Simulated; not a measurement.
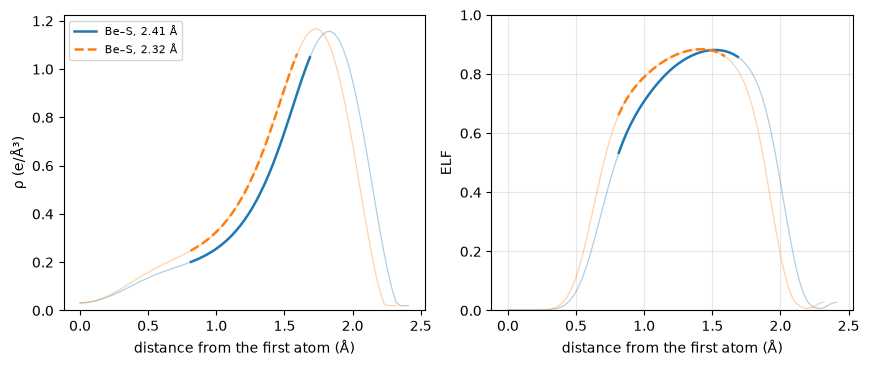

*BeS. Valence electron density and electron localisation function along straight lines between neighbouring atoms. Thin, pale parts lie inside the atomic spheres.*

Space group I4/mmm; started from the rocksalt prototype, which need not be the ambient phase; changed on purpose from its base cell (uniaxial x strain +4.0%); computed pressure about −4 GPa in this cell.

These are results of an electronic-structure code, DFT, r2SCAN, plane waves, PAW, not measurements.

Core electrons are frozen (PAW), and the valence fields are smoothed inside the atomic spheres.

> Compare the contacts.

Be–S (2.41 Å): the density is about 0.37 e/Å³ at the midpoint; the ELF peaks at about 0.90 in the valence shell of S, 0.9 Å from its nucleus, and is about 0.80 at the midpoint.
Be–S (2.32 Å): ρ at the midpoint is about 0.44 e/Å³; the ELF peaks at about 0.90 in the valence shell of S, 0.9 Å from its nucleus, and is about 0.85 at the midpoint.

Run time: the r2SCAN single point behind this (2 atoms in its input) took 1.1 s of wall time on 4 threads of Arm Neoverse V2, with a peak memory of 0.37 GiB. The host was shared with other jobs. The program was a development build.
